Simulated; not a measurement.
```xyz
7
Lattice="3.8297 0.0000 0.0000 0.0000 3.8297 0.0000 0.0000 0.0000 3.8297" Properties=species:S:1:pos:R:3 pbc="T T T"
Si    1.9148    1.9148    0.0000
Si    0.0000    1.9148    1.9148
Si    1.9148    0.0000    1.9148
N     1.9148    1.9148    1.9148
N     1.9148    0.0000    0.0000
N     0.0000    1.9148    0.0000
N     0.0000    0.0000    1.9148
```

Space group Pm-3m; a structure generated by program, which may or may not match a known phase.

Theory: DFT PBE, scalar-relativistic, plane waves, PAW.

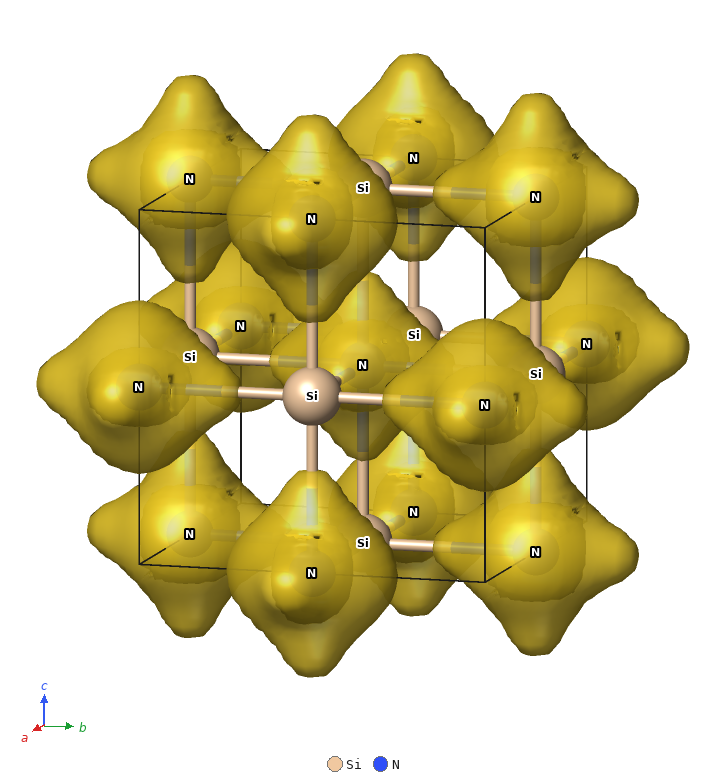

Si$_{3}$N$_{4}$. Isosurface of the ELF at 0.75 (yellow), seen slightly off an axis. Only the valence region is drawn (cores and ρ < 0.01 e/Å³ removed). Sticks mark near contacts.

**Where are the electrons localised?**

The surface consists of four regions on N in which the atom's valence shell and bonds are merged, counted in one cell of 7 atoms. Any copies at cell faces, edges or corners count once.

Values along some short contacts:
Si–N (1.91 Å): the ELF peaks at about 0.85 between the atoms.

**Does the calculation make it a metal, or give it a gap?**

It is gapless in this calculation (a metal or semimetal).

Time and hardware: the PBE cell relaxation behind this (7 atoms in its input) took 11 s of wall time on one thread of Intel Xeon 6975P-C (Granite Rapids), with a peak memory of 0.41 GiB. The command was `dft run input.yaml --threads 1 --pin off --max-ram 2560MiB --backend cpu --events-out ev --progress --plain --runs-dir out`. The host was shared, and the program was a development build.
